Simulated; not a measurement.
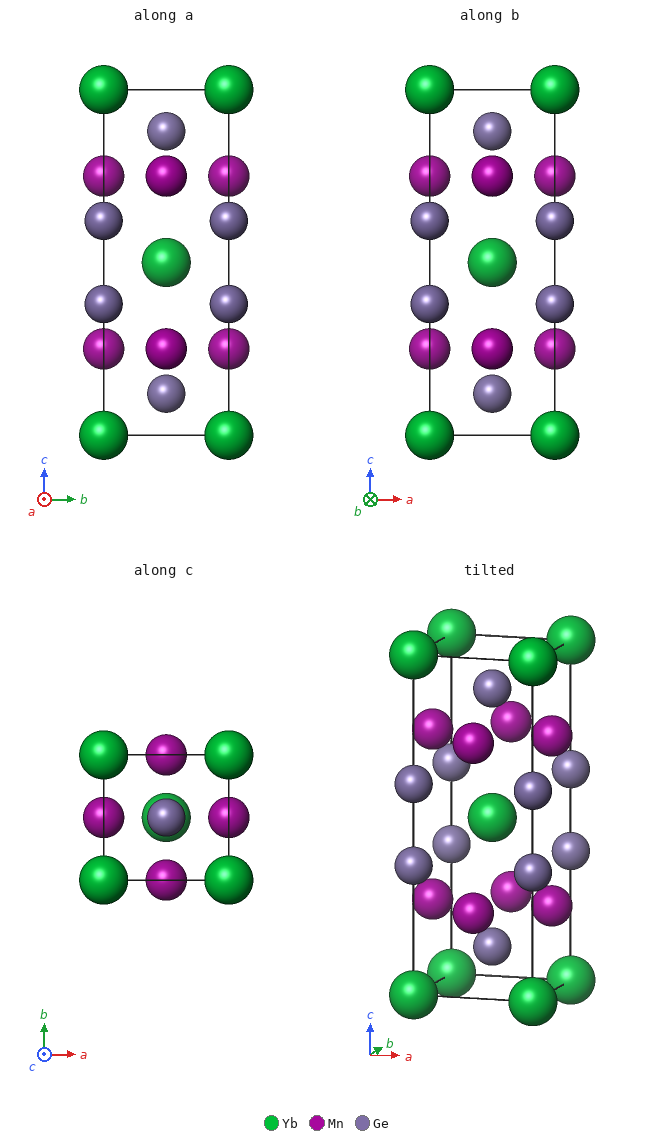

Shown here is a spheres-only view of the crystal, taken along the a axis, along the b axis, along the c axis and slightly off an axis. The conventional unit cell is outlined; an atom on or near a face, edge or corner is repeated at each equivalent position.

Lattice parameters: a = 3.9453 Å, b = 3.9453 Å, c = 10.8945 Å, α = 90.000°, β = 90.000°, γ = 90.000°.

Record the structure as a CIF with its space group and independent sites, with free fractional coordinates to two decimals.

```cif
data_structure
_symmetry_space_group_name_H-M 'I 4/m m m'
_symmetry_Int_Tables_number 139
_cell_length_a 3.9453
_cell_length_b 3.9453
_cell_length_c 10.8945
_cell_angle_alpha 90.000
_cell_angle_beta 90.000
_cell_angle_gamma 90.000
_cell_volume 169.58
loop_
_atom_site_label
_atom_site_type_symbol
_atom_site_symmetry_multiplicity
_atom_site_Wyckoff_symbol
_atom_site_fract_x
_atom_site_fract_y
_atom_site_fract_z
_atom_site_occupancy
Yb1 Yb 2 a 0.00 0.00 0.00 1
Mn1 Mn 4 d 0.00 0.50 0.25 1
Ge1 Ge 4 e 0.00 0.00 0.38 1
```

The model was built from a structure type filled with these elements by a generator (whether the compound takes this form wasn't checked). Relaxation method: unnamed code, DFT PBE, scalar-relativistic, plane waves, PAW.

Cost: the PBE cell relaxation behind this (5 atoms in its input) took 94 s of wall time on 8 threads of Arm Neoverse V1, with a peak memory of 1.2 GiB. Launch command: `dft run input.yaml --threads 8 --pin off --max-ram 14336MiB --backend cpu --events-out ev --progress --plain --runs-dir out`. The host was shared with other jobs. The program was a development build.
